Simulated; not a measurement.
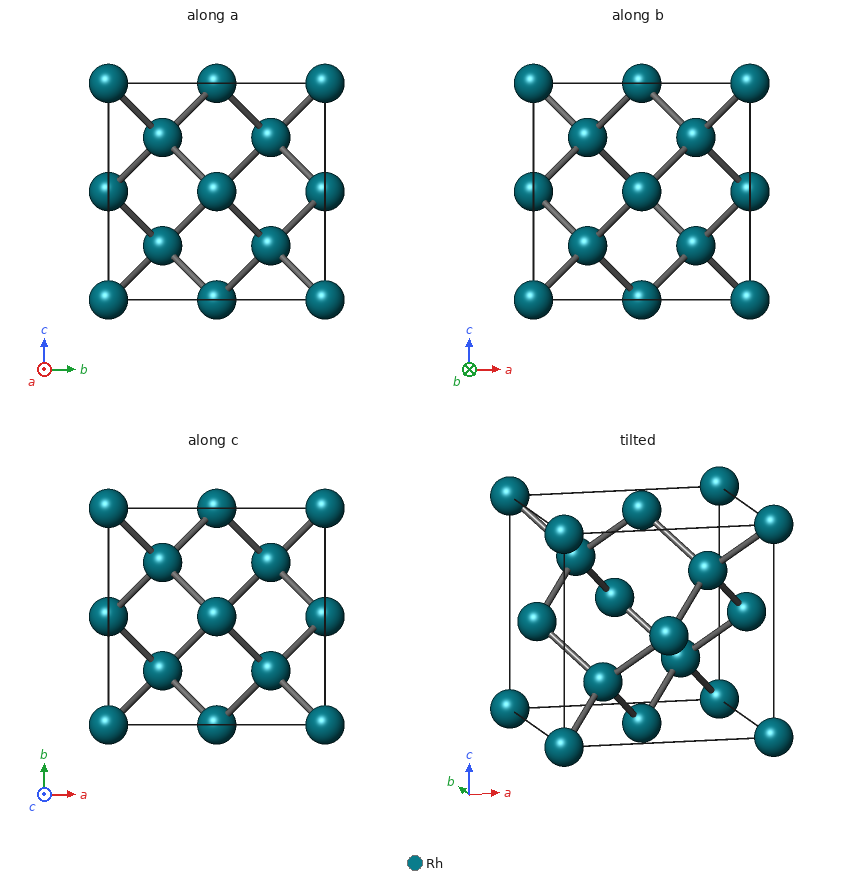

Shown here is a ball-and-stick view of the crystal, taken along the a axis, along the b axis, along the c axis and slightly off an axis. Lines trace the edges of the conventional unit cell.

Lattice parameters: a = 5.5140 Å, b = 5.5140 Å, c = 5.5140 Å, α = 90.000°, β = 90.000°, γ = 90.000°.

### Give the structure in the form of a CIF in P1 with every atom of the cell.

```cif
data_structure
_symmetry_space_group_name_H-M 'P 1'
_symmetry_Int_Tables_number 1
_cell_length_a 5.5140
_cell_length_b 5.5140
_cell_length_c 5.5140
_cell_angle_alpha 90.000
_cell_angle_beta 90.000
_cell_angle_gamma 90.000
_cell_volume 167.65
loop_
_atom_site_label
_atom_site_type_symbol
_atom_site_fract_x
_atom_site_fract_y
_atom_site_fract_z
_atom_site_occupancy
Rh1 Rh 0.7500 0.7500 0.2500 1
Rh2 Rh 0.0000 0.5000 0.5000 1
Rh3 Rh 0.7500 0.2500 0.7500 1
Rh4 Rh 0.0000 0.0000 0.0000 1
Rh5 Rh 0.2500 0.7500 0.7500 1
Rh6 Rh 0.5000 0.5000 0.0000 1
Rh7 Rh 0.2500 0.2500 0.2500 1
Rh8 Rh 0.5000 0.0000 0.5000 1
```

Its origin is a structure type filled with this element by a generator (whether the element takes this form wasn't checked). The final geometry of a relaxation with DFT, PBE, plane waves (420 eV) with PAW, scalar-relativistic is shown.

A run of the PBE relaxation behind this (2 atoms in its input) took 4.8 s of wall time on 2 threads of AMD EPYC 9R45 (Zen 5), with a peak memory of 0.42 GiB. The command was `dft run input.yaml --threads 2 --pin off --max-ram 6144MiB --backend cpu --events-out ev --progress --plain --runs-dir out`. The host was shared with other jobs. The program was a development build.
